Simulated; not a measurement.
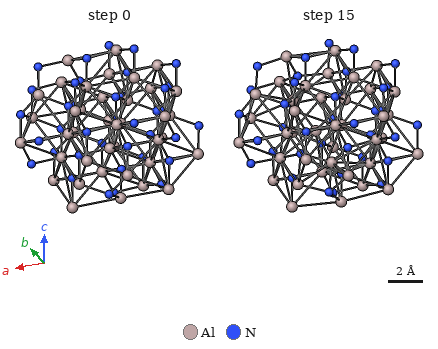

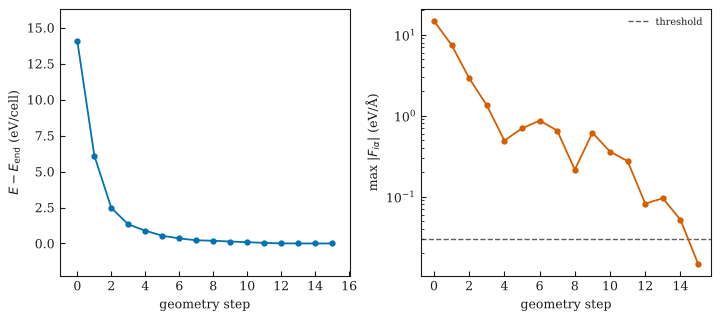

First and last geometry of a relaxation of a defect cell of composition Al49N47 (cell charge +2), with the history of the run. Style: ball-and-stick. Shown: the atoms within 5.8 Å of the atom that moves most (axes of the cell of the calculation (origin shifted)), from a free direction.

Level of theory: DFT, PBEsol, PAW, plane waves. (plane-wave cutoff 420 eV; k-point mesh 1 × 1 × 1; mesh shifted by (0.25, 0.25, 0.25); no spin polarisation; atoms relaxed in a fixed cell; force threshold 0.03 eV/Å; at most 80 steps)

Q: Did the run converge, and what did it change?

A: It converged. After 15 geometry steps the energy has fallen by 14.067 eV per cell of the calculation. Largest force component: 15 eV/Å at the start, 0.015 eV/Å at the end. The atom that moves furthest is an Al atom (0.96 Å along [3 0 −2]). By element the largest moves are Al 0.96 Å, N 0.32 Å. The lattice vectors keep their values. Near-neighbour distances that change, for instance: Al–N 3.108 → 2.032 Å, Al–N 3.035 → 2.065 Å, Al–N 3.096 → 2.171 Å, Al–Al 3.596 → 2.678 Å. New near contacts form, among them: Al–N (3.11 → 2.03 Å). Bond angles that change, for instance: Al–Al–N 106.5° → 55.4°, Al–Al–N 110.7° → 60.6°, Al–Al–Al 111.3° → 147.9°.

```csv
step,"E − E(0), meV/atom","largest force component, eV/Å"
0,0.00,14.8362
1,-82.92,7.4796
2,-120.83,2.9055
3,-132.72,1.3419
4,-137.28,0.4924
5,-140.92,0.6960
6,-142.88,0.8708
7,-144.23,0.6541
8,-144.58,0.2147
9,-145.13,0.6150
10,-145.62,0.3594
11,-146.11,0.2745
12,-146.48,0.0818
13,-146.52,0.0954
14,-146.53,0.0517
15,-146.54,0.0148
```

Limits of the set-up: the cell is charged, on a uniform background, and energies carry no finite-size correction.

Run time: the PBEsol relaxation behind this (96 atoms in its input) took 12 s on one NVIDIA GB200 GPU, with 8 threads of Arm Neoverse V2. Command: `dft run in.yaml --threads 8 --pin off --max-ram 118750MiB --runs-dir r --events-out ev --progress --plain --backend cuda --devices 0, --max-vram 170GiB`. The host was shared, so the time is rough. The program was a development build.
